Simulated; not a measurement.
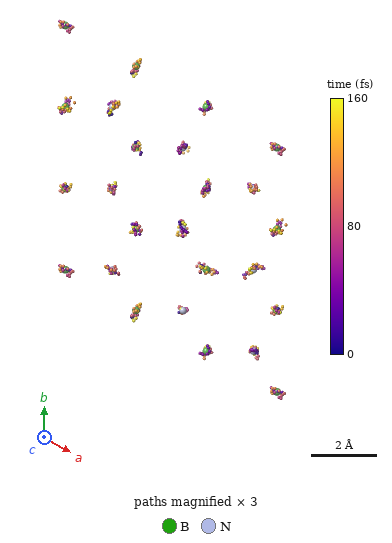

First-principles dynamics of a slab of hBN monolayer (18 atoms in the cell), 160 fs long. Dots mark each atom's position at evenly spaced times, coloured by time; spheres stand at the starting positions. The excursions are magnified 3 times. Seen along the c axis in the simulation cell, with the vacuum cut short.

The calculation used an electronic-structure code, DFT PBE-D3(BJ), scalar-relativistic, plane waves, PAW. Set-up: plane-wave cutoff 420 eV; k-point mesh 2 × 2 × 1; Fermi-Dirac smearing 0.05 eV; low-accuracy preset; Langevin thermostat (NVT); set temperature 500 K; time step 1 fs; friction 0.005 per fs.

Question: How do the atoms move?

Answer: In the second half of the run the atoms are, in the root-mean-square, this far from where they began (common drift taken out): N 0.10 Å, B 0.09 Å. That is small against the typical shortest distance between atoms in the first frame, about 1.4 Å: the atoms vibrate about their sites and the arrangement holds.

Limits of the set-up: the program's low-accuracy preset was used.

Cost: 13 min on 1 thread of Arm Neoverse V2 (shared host), peak memory 0.77 GiB.
